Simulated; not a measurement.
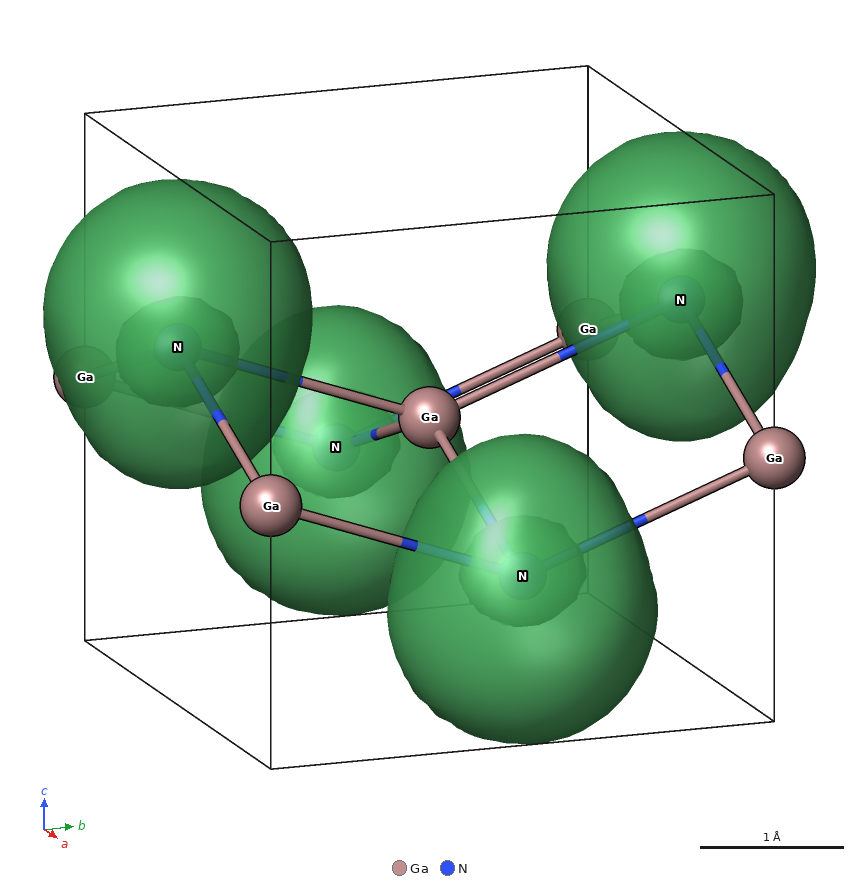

GaN. Isosurface of the electron localisation function at 0.65 (green), seen slightly off an axis. Only the valence region is drawn (cores and ρ < 0.01 e/Å³ removed). Sticks mark near contacts.

Space group P4/nmm; a structure generated by program, which may or may not match a known phase.

The calculation used DFT PBE, scalar-relativistic, plane waves, PAW.

Core electrons are frozen (PAW), and the valence fields are smoothed inside the atomic spheres.

Where are the electrons localised?

Answer. The ELF exceeds this value in two regions wrapped around N (the valence shell of each), counted in one cell of 4 atoms. Any copies at cell faces, edges or corners count once.

Values along some short contacts:
Ga–N (2.00 Å): the ELF peaks at about 0.80 in the valence shell of N, 0.6 Å from its nucleus, and is about 0.40 at the midpoint.

Run time: the PBE single point behind this (4 atoms in its input) took 67 s of wall time on one thread of Intel Xeon Platinum 8259CL (Skylake/Cascade Lake), with a peak memory of 0.45 GiB. The host was shared, and the program was a development build.
